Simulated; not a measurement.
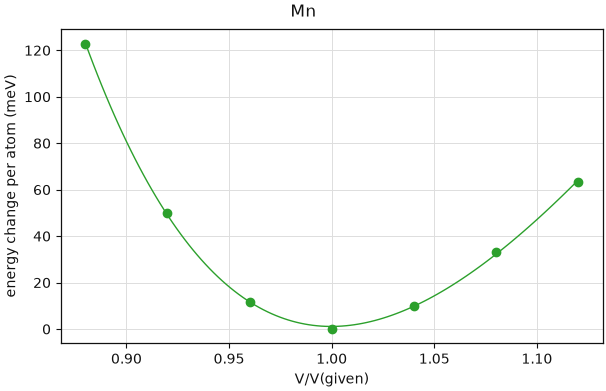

The picture above shows the energy change per atom against V/V(given) for Mn, space group Pm-3m (No. 221).

The given structure:
```yaml
crystal:
  lattice:
    - [2.30923, 0.00000, 0.00000]
    - [0.00000, 2.30923, 0.00000]
    - [0.00000, 0.00000, 2.30923]
  atoms:
    - { symbol: Mn, position: [0.00000, 0.00000, 0.00000] }
```

How it was computed, with an electronic-structure code: plane-wave DFT, scalar-relativistic PAW made under PBE with cores redone for the functional, no dispersion; the given relaxed cell is scaled uniformly, energy at zero smearing counts from the unscaled cell, pressure at the given Fermi-Dirac smearing is positive in compression. Level: RPBE, spin-polarised.

- wave cutoff: 420 eV
- smearing width: 0.05 eV
- k mesh: 15×15×15

V(given) is 12.31 Å³/atom.

From this curve and the settings, what does the calculation give for the pressure and largest site moment at the same points?

The pressure falls from 29.99 GPa at V/V(given) 0.88 to −11.48 GPa at 1.12, and changes sign near 1.00. The largest site moment rises from 0.25 μB at V/V(given) 0.88 to 1.23 μB at 1.12.

```tsv
V/V(given)	pressure (GPa)	largest site moment (μB)
0.88	29.99	0.25
0.92	17.62	0.38
0.96	7.79	0.50
1.00	0.02	0.62
1.04	-6.03	0.74
1.08	-7.80	1.12
1.12	-11.48	1.23
```

Caveats: search for a lower magnetic state is off.

Time and hardware: 7 timed runs behind this (RPBE equation of state) took 2.6 to 4.9 s of wall time each (median 3.6 s), on 2 threads of Arm Neoverse V1. The hosts were shared with other jobs. The program was a development build.
